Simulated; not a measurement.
System: YbNi2P2.

```
Yb Ni P
1.0
     3.79853    0.00000    0.00000
     0.00000    3.79853    0.00000
     0.00000    0.00000    9.30015
Yb Ni P
2 4 4
Direct
  0.00000 0.00000 0.00000
  0.50000 0.50000 0.50000
  0.00000 0.50000 0.25000
  0.50000 0.00000 0.75000
  0.50000 0.00000 0.25000
  0.00000 0.50000 0.75000
  0.00000 0.00000 0.37826
  0.50000 0.50000 0.87826
  0.00000 0.00000 0.62174
  0.50000 0.50000 0.12174
```

Space group I4/mmm; a generated structure, not necessarily the stable one; computed without spin polarisation; no Hubbard U on the f states and no spin–orbit coupling.

Computed with DFT PBEsol, scalar-relativistic, plane waves, PAW.

**What will maps of the valence pseudo-density and electron localisation function show?**

Ni–P (2.24 Å): ρ is about 0.57 e/Å³ halfway; the ELF peaks at about 0.80 in the valence shell of P, 0.8 Å from its nucleus, and is about 0.45 at the midpoint.
Yb–Ni (3.00 Å): ρ at the midpoint is about 0.17 e/Å³; the ELF is about 0.15 at the midpoint: no localised pair shows between them.

**Does the calculation make it a metal, or give it a gap?**

It has no gap at the Fermi level at this level of theory.

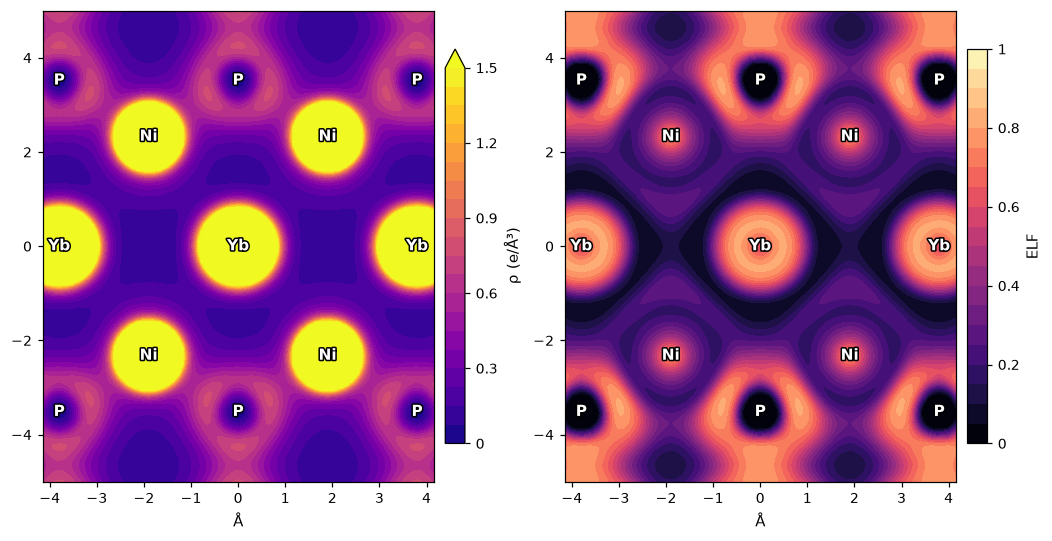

Computed valence pseudo-density and electron localisation function on the (010) plane of the conventional cell, in this order. 

The density is the valence pseudo-density of a PAW calculation; it isn't the true density close to the nuclei.

Run time: the PBEsol cell relaxation behind this (5 atoms in its input) needed 50 s (wall time) on 8 threads of Arm Neoverse V1, with a peak memory of 0.81 GiB. Command: `dft run input.yaml --threads 8 --pin off --max-ram 14336MiB --backend cpu --events-out ev --progress --plain --runs-dir out`. The host was shared, and the program was a development build.
